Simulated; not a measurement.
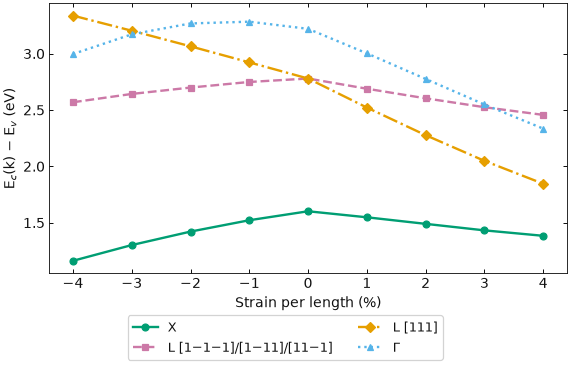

Lowest conduction level at each named k point, counted from the valence-band top at Γ.

System: zincblende AlP, space group F-43m (No. 216), 2 atoms in the primitive cell, relaxed with r2SCAN; unstrained, cubic a = 5.479 Å. The cell is strained biaxially in the (111) plane; the length along [111] and the atoms are relaxed again with r2SCAN. Points keep the names of the unstrained cell; those that the strain makes unlike carry their directions on the cubic axes x, y, z. Method: PBE, built-in PAW set, no spin polarisation, no spin-orbit coupling, 8×8×8 k mesh, 420 eV cutoff.

### How does the strain split the L points of the conduction band?

Unstrained, the L points are equivalent. At −4 % the lowest conduction level is 2.57 eV at L [1−1−1]/[1−11]/[11−1] and 3.34 eV at L [111] above the valence top, a splitting of 0.77 eV, or 192 meV for each 1 % of strain on average.

### Which of these conduction levels is lowest, and does that change?

The lowest is the one at X, over the whole range, so among these points the gap stays indirect.

The values:
```
strain  X (eV)  L [1−1−1]/[1−11]/[11−1] (eV)  L [111] (eV)  Γ (eV)
  −4 %    1.16                          2.57          3.34    3.00
  −3 %    1.30                          2.64          3.20    3.17
  −2 %    1.42                          2.70          3.07    3.27
  −1 %    1.52                          2.75          2.92    3.28
   0 %    1.60                          2.78          2.78    3.22
  +1 %    1.55                          2.69          2.52    3.00
  +2 %    1.49                          2.60          2.28    2.78
  +3 %    1.43                          2.53          2.05    2.55
  +4 %    1.38                          2.46          1.85    2.34
```

The strain splits the threefold valence top at Γ, and levels count from its highest part. LDA, GGA and most meta-GGA functionals understate gaps.

Run times: 9 timed runs behind this (PBE single point; inputs of 2 atoms) took 1.1 to 2 s of wall time each (median 1.2 s), on 2 to 4 threads of AMD EPYC (Zen 3) or AMD EPYC 7R13 (Zen 3). Launch command of the longest: `dft run input.yaml --threads 4 --pin off --max-ram 4608MiB --backend cpu --events-out ev --progress --plain --runs-dir out`. The hosts were shared with other jobs. The program was a development build.
